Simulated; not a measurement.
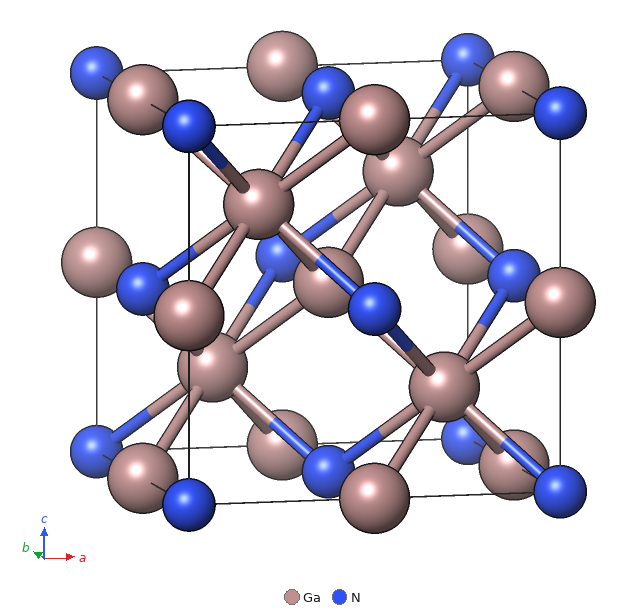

Shown here is a ball-and-stick view of the crystal, taken slightly off an axis. The lines enclose the conventional unit cell; boundary atoms appear with their images. Cell: a = 5.76 Å, b = 5.76 Å, c = 5.76 Å, α = 90.00°, β = 90.00°, γ = 90.00°.

The starting point was a random cell made by a generator, so it need not be a real form of the compound. Earlier steps of the study may have refined or changed the cell and positions. It was run through an electronic-structure code as a DFT input.

Q: What can be read from this drawing?

A: Its composition is Ga2N. The structure has F-43m (No. 216) symmetry and a face-centred cubic lattice. Cell content 8 Ga, 4 N; Z = 4. Coordination numbers (contacts within bonding distance): Ga 4 to 8 (mean 6.0) and N 4.

Calculation details: unnamed code, DFT PBE, scalar-relativistic, plane waves, PAW; plane waves up to 420 eV, k-points about 0.13 Å⁻¹ apart, Gaussian smearing of 0.1 eV, no spin polarisation.

Q: Is the electronic structure metallic or gapped?

A: No gap: in this calculation bands cross the Fermi level.

Q: How charged are the atoms, by the Bader scheme?

A: Ga +0.36 to +0.61 e; N -0.97 e.

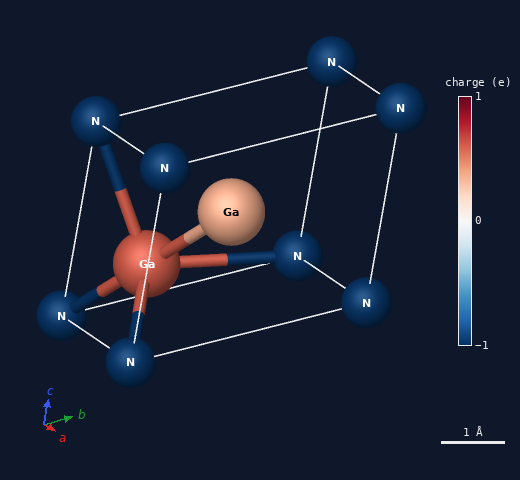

The atoms coloured by those charges. The run's cell of 3 atoms is drawn, so axes and origin can differ from the first picture.

Q: Can this geometry be taken as optimised?

A: Yes. All forces vanish to within 0.01 eV/Å. The pressure is 0.0 GPa, close to zero.

Run time: the PBE single point behind this (3 atoms in its input) needed 46 s on one thread of Arm Neoverse V1, with a peak memory of 0.4 GiB. Command: `dft run input.yaml --threads 1 --pin off --max-ram 2560MiB --backend cpu --events-out ev --progress --plain --runs-dir out`. The host was shared with other jobs. The program was a development build.
